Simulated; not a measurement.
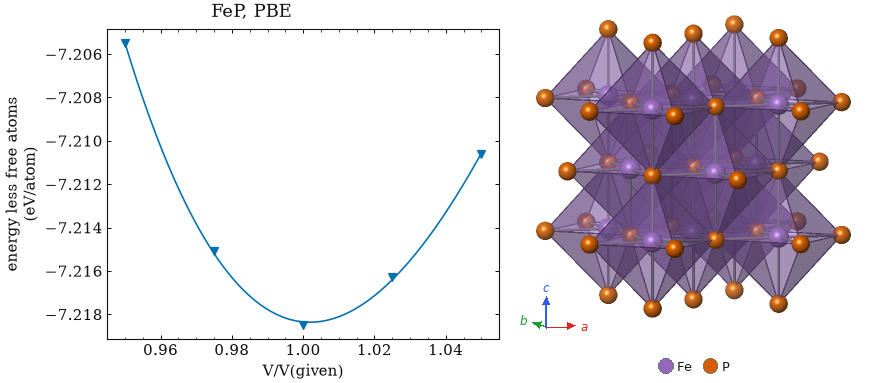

Plotted: energy less free atoms against V/V(given) for FeP, space group Fm-3m (No. 225) (cell built by us, not taken from a database). The conventional cell is drawn beside the plot.

Starting cell:
```xyz
2
Lattice="0.0000 2.3457 2.3457 2.3457 0.0000 2.3457 2.3457 2.3457 0.0000" Properties=species:S:1:pos:R:3 pbc="T T T"
Fe    0.0000    0.0000    0.0000
P     2.3457    2.3457    2.3457
```

How it was computed, with an electronic-structure code: periodic Kohn-Sham DFT of a crystal at fixed atoms, scaled to the stated factor times the given cell; pressure positive in compression, energy less spherical unpolarised free atoms. Level: PBE, collinear spin. The state reached is ferromagnetic.

- method: all-electron LAPW
- relativity: scalar
- k mesh: 13×13×13
- occupations: Fermi–Dirac
- smearing width: 0.05 eV
- basis error target: 1 (meV/atom)
- nucleus: Gaussian

V(given) is 12.91 Å³/atom.

From this curve and the settings, what does the calculation give for the pressure and cell moment at the same points?

The pressure falls from 4.781 GPa at V/V(given) 0.950 to −3.875 GPa at 1.050, and changes sign near 1.001. The cell moment rises from 1.271 μB at V/V(given) 0.950 to 2.155 μB at 1.050.

| V/V(given) | pressure (GPa) | cell moment (μB) |
| --- | --- | --- |
| 0.950 | 4.781 | 1.271 |
| 0.975 | 3.469 | 1.687 |
| 1.000 | 0.059 | 1.788 |
| 1.025 | −1.839 | 1.999 |
| 1.050 | −3.875 | 2.155 |

Note: the moment on Fe can depend on the start.

Run times: 5 timed runs behind this (inputs of 2 atoms) took 34 to 50 s of wall time each (median 36 s), on one thread (processor not recorded). The program was a development build.
